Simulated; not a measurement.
CmN (Fm-3m, No. 225): coordinates from a relaxation at fixed volume with the program, DFT LDA, scalar-relativistic, plane waves, PAW; the starting structure was generated, so it need not be a known form of this composition.

```cif
data_structure
_symmetry_space_group_name_H-M 'P 1'
_symmetry_Int_Tables_number 1
_cell_length_a 4.9523
_cell_length_b 4.9523
_cell_length_c 4.9523
_cell_angle_alpha 90.000
_cell_angle_beta 90.000
_cell_angle_gamma 90.000
_cell_volume 121.46
loop_
_atom_site_label
_atom_site_type_symbol
_atom_site_fract_x
_atom_site_fract_y
_atom_site_fract_z
_atom_site_occupancy
Cm1 Cm 0.00000 0.00000 0.50000 1
N1 N 0.00000 0.00000 0.00000 1
Cm2 Cm 0.00000 0.50000 0.00000 1
N2 N 0.00000 0.50000 0.50000 1
Cm3 Cm 0.50000 0.00000 0.00000 1
N3 N 0.50000 0.00000 0.50000 1
Cm4 Cm 0.50000 0.50000 0.50000 1
N4 N 0.50000 0.50000 0.00000 1
```

Q: What will an integrated-DPC-like image along [110] show? Simulated as the projected potential of neutral atoms (B = 0.3 Å²) blurred by a 0.76 Å probe, the thin-sample limit of integrated differential phase contrast. The display is stretched by a gamma of 0.65; percentages refer to the linear signal. Shot noise and a slight drift were added.

A: The columns repeat on a centred rectangular net of 3.50 × 4.95 Å (plane group c2mm). The brightest columns hold 1 Cm per repeat; in falling brightness follow 1 N (about 15 %). Brightness is counted from the darkest point of the image. The closest visible columns (Cm and N) are 1.75 Å apart in projection. Along the beam the structure repeats every 3.50 Å (by the cell; the image doesn't show it).

```csv
column,atoms along the beam per repeat,peak brightness
Cm,1 Cm,100 %
N,1 N,15 %
```

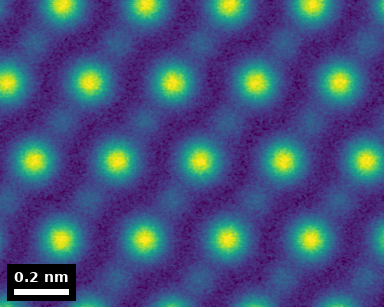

The simulated image.

The LDA fixed-volume relaxation behind this (2 atoms in its input) took 12 s (wall time) on 4 threads (processor not recorded). The program was a development build.
